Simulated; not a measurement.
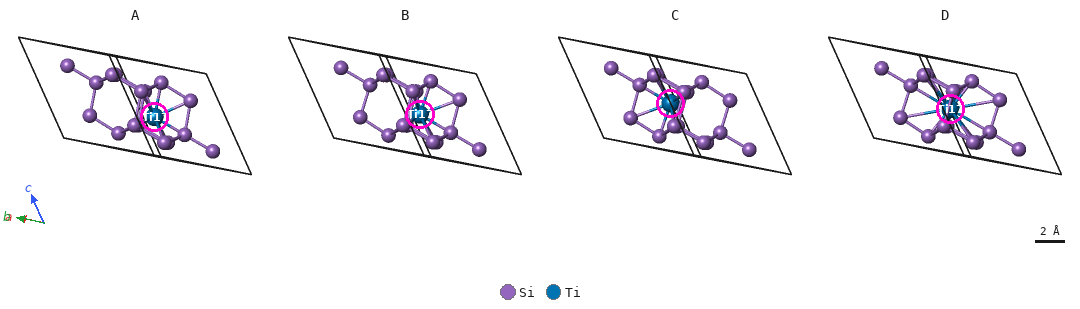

4 geometries from a converged minimum-energy path of Si with an interstitial Ti (17 atoms in the cell), shuffled. Style: ball-and-stick. Shown: the reduced simulation cell (origin moved), from a free direction. The moving atom is ringed, with any periodic copies. Lengths and directions refer to the drawn axes. Bonds to atoms that aren't drawn are left out.

Theory: DFT PBE, scalar-relativistic, plane waves, PAW. Run with plane-wave cutoff 420 eV; k-point mesh 2 × 2 × 2; Fermi-Dirac smearing 0.02 eV; 3 movable images; climbing image; force threshold 0.05 eV/Å; iteration limit 63; starting path by straight interpolation.

### Which of them lies highest in energy?

D. In order along the path, whose images run from 0 to 4: C (image 1, +0.49 eV), D (image 2, +1.71 eV), B (image 3, +0.44 eV), A (image 4, 0.00 eV). The Ti atom travels furthest, 2.30 Å from end to end, along [−1 −1 −1], on a straight line. At the highest image its nearest neighbour (Si) is 2.43 Å away, against 2.42 Å at the start, and the surrounding atoms stand up to 0.38 Å off the mean of their end positions.

Limits of the set-up: the k-point mesh may be coarse for a cell with partly filled bands; the periodic images lie only 7.7 Å apart, so the values are limited by the cell's size.

Cost: 6 min on 1 thread of Arm Neoverse V1, on a shared host, peak memory 0.8 GiB.

PAW datasets: the set soft_1.
